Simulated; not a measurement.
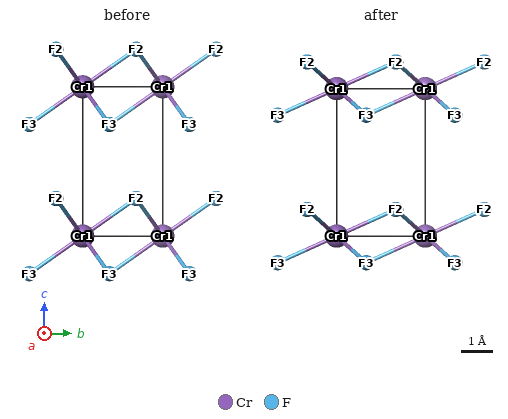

The structure of a crystal of CrF2 (a generated structure, set up in P-3m1) before (left) and after (right) a relaxation, at one scale.

Style: ball-and-stick. Shown: the cell of the calculation, along the a axis.

The run lets cell and atoms move.

Theory: Kohn-Sham DFT of a periodic cell, PBE, built-in PAW.

Input
```yaml
crystal:
  lattice:
    - [3.03648264, 0.0, 0.0]
    - [-1.51824132, 2.62967111, 0.0]
    - [0.0, 0.0, 4.89847671]
  atoms:
    - { symbol: Cr, position: [0.0, 0.0, 0.0], spin: 3.0 }
    - { symbol: F, position: [0.3333333333, 0.6666666667, 0.252] }
    - { symbol: F, position: [0.6666666667, 0.3333333333, 0.748] }
hamiltonian:
  xc: pbe
  pseudopotentials: { kind: paw }
magnetization:
  spin_polarized: true
kpoints:
  mp_grid: { grid: [7, 7, 5] }
scf:
  occupations: { method: fermi_dirac, width: 0.05 }
output:
  forces: true
  stress: true
  eigenvalues: true
relax:
  f_tol: 0.01
  max_steps: 40
  cell: { stress_tol: 0.05 }
```

Run as
```bash
dft run input.yaml --threads 2 --pin off --max-ram 5632MiB --backend cpu --events-out ev --progress --plain --runs-dir out
```

Q: Summarise the run.

A: The largest moves relative to the cell, 0.35 Å, are those of F2 and F3. F3 goes along +c. Cr stays in place. The volume changes by +21.1 %, with a = b 3.036 → 3.361 Å (+10.7 %), c 4.898 → 4.841 Å (−1.2 %). Near-neighbour distances that change, for instance: Cr1–F2 2.144 → 2.128 Å. Bond angles that change, for instance: Cr1–F2–Cr1 90.2° → 104.3°, F2–Cr1–F2 90.2° → 104.3°, F2–Cr1–F3 89.8° → 75.7°. The space group stays P-3m1 (No. 164). Over 17 accepted moves (25 points after the start) the energy falls by 186 meV per atom. The largest force component goes from 1.1 to 0.00037 eV/Å. The pressure goes from 1.25 to 0.02 GPa. At 8 points the geometry stayed and the basis and grid were re-selected for the new cell (energy shift of 23.2 meV per atom at most each time). Cost: 40 s on 2 threads of Arm Neoverse V2, with other jobs on the host, peak memory 0.36 GiB.
